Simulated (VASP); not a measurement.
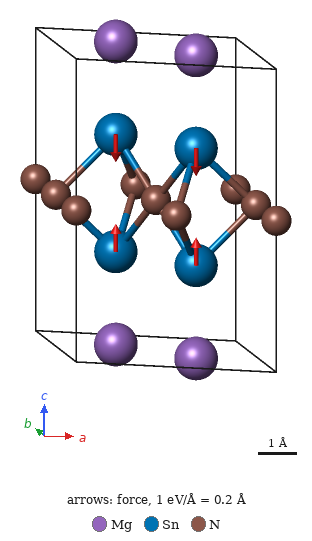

Starting geometry of a crystal of MgSn2N2 (a generated structure, set up in P6/mmm) with the computed forces as red arrows. Style: ball-and-stick. Shown: the cell of the calculation, slightly off an axis.

The run lets cell and atoms move.

Theory: Kohn-Sham DFT of a periodic cell, PBE, VASP PAW PBE potentials, recommended (VASP 6.6.1).

Input file:
```
SYSTEM = MgSn2N2
ALGO     = Fast           ! electronic algorithm
EDIFF    = 1E-4           ! SCF threshold, eV
EDIFFG   = -0.08          ! ionic threshold
ENCUT    = 520            ! plane-wave cutoff, eV
GGA      = PE             ! functional
IBRION   = 2              ! ionic algorithm
ISIF     = 3              ! what is computed and relaxed
ISMEAR   = 0              ! smearing method
LASPH    = .True.         ! aspherical terms in the spheres
LCHARG   = .False.        ! write CHGCAR
LREAL    = Auto         
LWAVE    = .False.        ! write WAVECAR
NELM     = 60             ! most SCF steps
NSW      = 24             ! ionic steps
PREC     = Normal         ! precision mode
SIGMA    = 0.15           ! smearing width, eV
```

Run as
```bash
cat potpaw_PBE.64/Mg/POTCAR potpaw_PBE.64/Sn_d/POTCAR potpaw_PBE.64/N/POTCAR > POTCAR
mpirun -np 1 vasp_std > vasp.out
```

**Is this structure relaxed? If not, where do the atoms go?**

It isn't relaxed: the largest force vector, on Sn atoms, is 3.79 eV/Å. The atoms end up moving mostly along the starting forces (cosine between the two patterns 1.00). The largest moves relative to the cell, 0.31 Å, are those of Sn atoms. N and Mg stay in place. The drawn cell changes as follows: a = b 5.682 → 5.785 Å (+1.8 %), c 8.236 → 8.985 Å (+9.1 %); the volume changes by +13.1 %. Among the contacts that change: Mg–Sn 2.527 → 3.066 Å, Sn–Sn 3.181 → 2.854 Å, N–Sn 2.285 → 2.196 Å. Bond angles that change, for instance: Sn–N–Sn 91.8° → 99.0°, Sn–N–Sn 88.2° → 81.0°, N–Sn–N 76.9° → 82.4°. The space group stays P6/mmm (No. 191). After 15 geometry steps the energy has fallen by 1.934 eV per cell of the calculation. The largest force component goes from 3.8 to 0.035 eV/Å. Pressure: −0.15 GPa at the start and 0.29 GPa at the end. The volume changes by over a tenth within one run on a fixed set of plane waves, so the end point should be relaxed again from the new cell.

Limits of the set-up: without a dispersion correction the spacing of layers or molecules that only dispersion holds together is unreliable.

Timing: the PBE cell relaxation behind this (10 atoms in its input) took 7.3 min of wall time on one MPI rank of Intel Xeon Platinum 8488C (Sapphire Rapids). The host was shared, so the time is rough.
